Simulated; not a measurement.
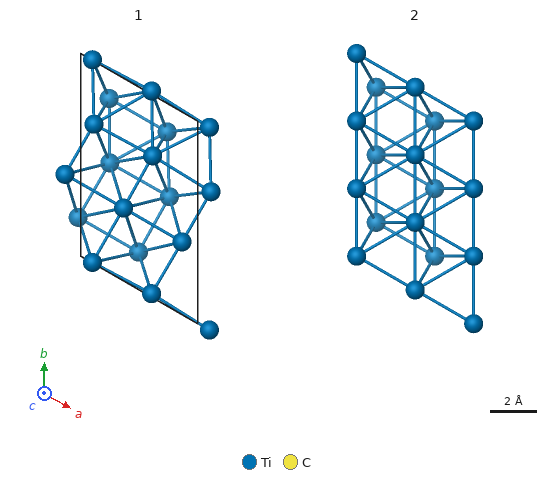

Two geometries of a defect cell of composition Ti12C, drawn at one scale. One is the start of a relaxation, the other its converged end. Style: ball-and-stick. Shown: the cell of the calculation, along the c axis.

These are results of DFT PBE, scalar-relativistic, plane waves, PAW, not measurements. Set-up: plane-wave cutoff 420 eV; k-point mesh 4 × 3 × 5; occupations gaussian; smearing width 0.15 eV; no spin polarisation; atoms relaxed in a fixed cell; force threshold 0.03 eV/Å; at most 60 steps.

### Which geometry has the lower energy?

Structure 1 is the relaxed one. It is an interstitial C in hcp Ti. The run was meant to prepare an end point of a later path (interstitial hop) calculation, from a guessed geometry; whether the relaxed structure still is that end point isn't judged here. After 14 geometry steps the energy has fallen by 2.867 eV per cell of the calculation. The largest force component goes from 4.9 to 0.011 eV/Å. The largest move is that of the C atom, 1.08 Å along [−3 1 3]. Largest moves by element: C 1.08 Å, Ti 0.99 Å. The lattice vectors keep their values. Among the contacts that change: C–Ti 3.462 → 2.055 Å, Ti–Ti 2.950 → 4.084 Å, Ti–Ti 4.134 → 3.043 Å, Ti–Ti 2.950 → 4.030 Å. New near contacts form, among them: C–Ti (3.46 → 2.05 Å), Ti–Ti (4.13 → 3.04 Å), Ti–Ti (4.13 → 3.11 Å), Ti–Ti (4.13 → 3.12 Å). Near contacts open, among them: Ti–Ti (2.95 → 3.88 Å), Ti–Ti (2.95 → 3.90 Å), Ti–Ti (2.95 → 3.91 Å), Ti–Ti (2.95 → 3.93 Å). Bond angles that change, for instance: Ti–C–Ti 108.9° → 178.0°, Ti–C–Ti 108.6° → 85.3°, Ti–C–Ti 110.3° → 90.1°.

Limits of the set-up: the periodic images lie only 4.7 Å apart, so the values are limited by the cell's size.

The PBE relaxation behind this (13 atoms in its input) took 92 s of wall time on 4 threads of Intel Xeon 6975P-C (Granite Rapids), with a peak memory of 1 GiB. The command was `dft run input.yaml --threads 4 --pin off --max-ram 10240MiB --backend cpu --events-out ev --progress --plain --runs-dir out`. The host was shared, and the program was a development build.
